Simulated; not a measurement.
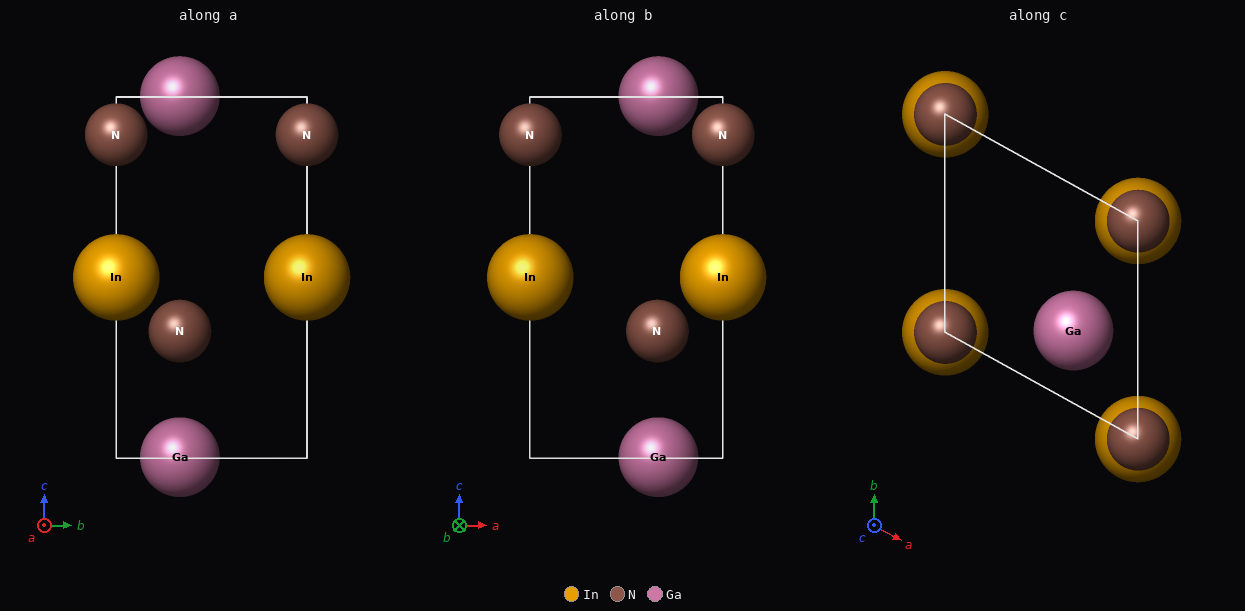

This spheres-only model is shown along the a axis, along the b axis and along the c axis. The lines enclose the unit cell; boundary atoms appear with their images.

Lattice parameters: a = 3.360 Å, b = 3.325 Å, c = 5.505 Å, α = 90.00°, β = 90.00°, γ = 118.97°. Put a along x and b in the xy plane.

### Express the structure as a POSCAR file, with free fractional coordinates to two decimals.

```
In N Ga
1.0
     3.360    0.000    0.000
    -1.610    2.909    0.000
     0.000    0.000    5.505
In N Ga
1 2 1
Direct
  0.00 0.00 0.50
  0.00 0.00 0.90
  0.66 0.33 0.35
  0.67 0.33 0.00
```

The structure was taken from a structure type filled with these elements by a generator (whether the compound takes this form wasn't checked). The cell was then strained or its atoms displaced on purpose. It went into a calculation with the program.

Run time: the r2SCAN single point behind this (4 atoms in its input) took 33 s of wall time on 4 threads (processor not recorded). The program was a development build.
